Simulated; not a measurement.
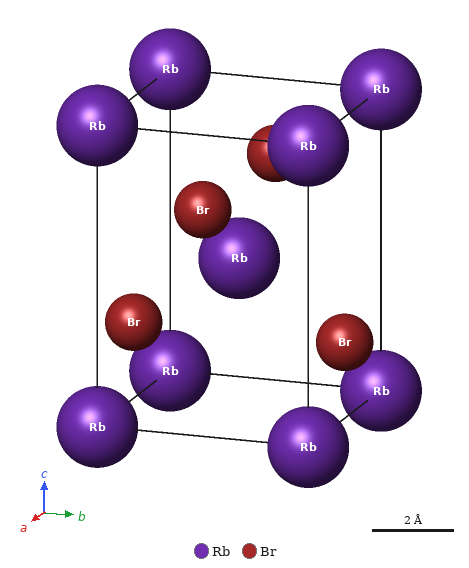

An orthographic spheres-only view of the structure, slightly off an axis. The wireframe shows the conventional unit cell.

RbBr, space group Imm2 (No. 44), a = 5.419 Å, b = 5.526 Å, c = 7.739 Å, α = 90.00°, β = 90.00°, γ = 90.00°. Source of the structure: a structure type filled with these elements by a generator (whether the compound takes this form wasn't checked). The cell was then strained or its atoms displaced on purpose. It was the input of a calculation with the program.

This one geometry was computed with an electronic-structure code (DFT, plane waves, PAW) at three levels of theory: HSE06, r2SCAN and PBE. It was relaxed with r2SCAN and then strained.

Q: How does the band gap change with the level of theory?

A: PBE: a gap of 4.06 eV, indirect; r2SCAN: a gap of 4.64 eV, indirect; HSE06: a gap of 5.16 eV, indirect.

Q: Collect the results in a table.

A:
| level | cutoff (eV) | k-mesh of the run's cell | gap (eV) | pressure (GPa) |
| --- | --- | --- | --- | --- |
| HSE06 | 420 | 4×4×4 | 5.16 | 0.1 |
| r2SCAN | 500 | 6×6×6 | 4.64 | 0.0 |
| PBE | 420 | 6×6×6 | 4.06 | 0.2 |

Gaps are taken on the k-mesh, the band path or extra points of each run.

Wall times with 2 atoms in the input: PBE single point, 1.9 s; r2SCAN single point, 4.9 s; HSE06 single point, 23 s. They ran on 4 threads (processor not recorded). Each time covers all that its run computed. The program was a development build.
